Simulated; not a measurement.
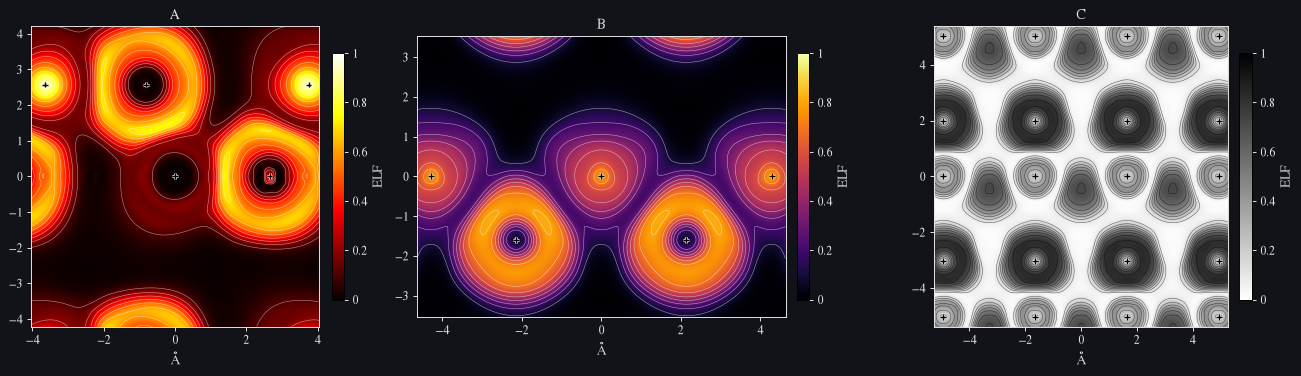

The electron localisation function of 3 systems, each on a plane through atoms (crosses mark nuclei in the plane).

Computed with DFT, HSE06, plane waves, PAW.

System 1: ZnCdTe₂, the (110) plane of the conventional cell. Space group P3m1; started from the ordered alloy on wurtzite lattice prototype, which need not be the ambient phase.

System 2: HgSe, the (100) plane of the conventional cell. Space group I-4m2; started from the zincblende prototype, which need not be the ambient phase; changed on purpose from its base cell (epitaxial xy strain -2.0%).

```
Hg Se
1.0
     3.03081    3.03081    0.00000
    -3.03081    3.03081    0.00000
     0.00000    0.00000    6.36994
Hg Se
2 2
Direct
  0.00000 0.00000 0.00000
  0.50000 0.50000 0.50000
  0.50000 0.00000 0.25000
  0.00000 0.50000 0.75000
```

System 3: MgO, the (100) plane of the conventional cell. Space group P6₃mc; started from the wurtzite prototype, which need not be the ambient phase.

Q: Which map belongs to which system?

A: Panel A is system 1, ZnCdTe₂: the plane holds Zn, Cd and Te. Zn–Te (2.65 Å): the ELF peaks at about 0.75 between the atoms. Panel B is system 2, HgSe: the plane holds Hg and Se. Hg–Se (2.67 Å): the ELF is about 0.35 at the midpoint and 0.20 at its lowest between the atoms. Panel C is system 3, MgO: the plane holds Mg and O. Mg–O (1.99 Å): the ELF peaks at about 0.85 in the valence shell of O, 0.7 Å from its nucleus, and is about 0.35 at the midpoint; a largely ionic contact.

Timing: 3 timed runs behind this (HSE06 single point; inputs of 2 to 4 atoms) took 67 s to 3 min of wall time each, on 2 to 4 threads of Arm Neoverse N1. Launch command of the longest: `dft run input.yaml --threads 2 --pin off --max-ram 2211MiB --backend cpu --events-out ev --progress --plain --runs-dir out`. The hosts were shared, so the times are rough. The program was a development build.
